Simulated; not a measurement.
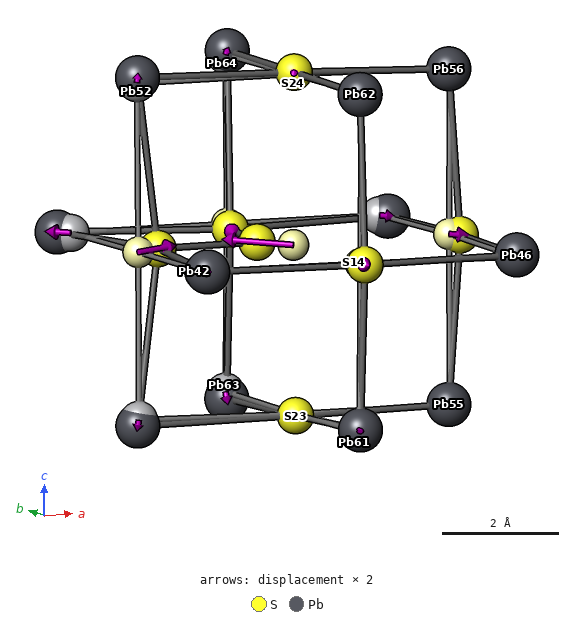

This is a relaxation of a defect cell of composition S$_{33}$Pb$_{31}$ (cell charge +2). The starting structure is drawn faded, the final one solid; purple arrows show the displacements, 2 times their true length.

A ball-and-stick model of the atoms within 5.0 Å of the atom that moves most (axes of the cell of the calculation (origin shifted)), seen slightly off an axis.

Level of theory: DFT, PBEsol, PAW, plane waves. Settings: plane-wave cutoff 420 eV; k-point mesh 1 × 1 × 1; mesh shifted by (0.25, 0.25, 0.25); no spin polarisation; atoms relaxed in a fixed cell; force threshold 0.03 eV/Å; at most 80 steps.

### What happened in the run?

After 12 geometry steps the energy has fallen by 2.050 eV per cell of the calculation. Largest force component: 0.28 eV/Å at the start, 0.015 eV/Å at the end. The largest move is that of an S atom, 0.67 Å along [−1 1 0]. By element the largest moves are S 0.67 Å, Pb 0.25 Å. The cell stays as it was. Some distances before and after: S–S 2.934 → 2.054 Å, S–S 2.911 → 2.053 Å, S–S 2.933 → 3.657 Å, Pb–S 2.880 → 3.173 Å. New near contacts form, among them: S–S (2.91 → 2.05 Å), S–S (2.93 → 2.05 Å). Among the angles between lasting bonds that change: Pb–S–Pb 179.1° → 163.2°.

Limits of the set-up: the cell is charged, on a uniform background, and energies carry no finite-size correction.

Run time: the PBEsol relaxation behind this (64 atoms in its input) took 10 s of wall time on one NVIDIA GB200 GPU, with 8 threads of Arm Neoverse V2. The command was `dft run in.yaml --threads 8 --pin off --max-ram 118750MiB --runs-dir r --events-out ev --progress --plain --backend cuda --devices 0, --max-vram 170GiB`. The host was shared with other jobs. The program was a development build.
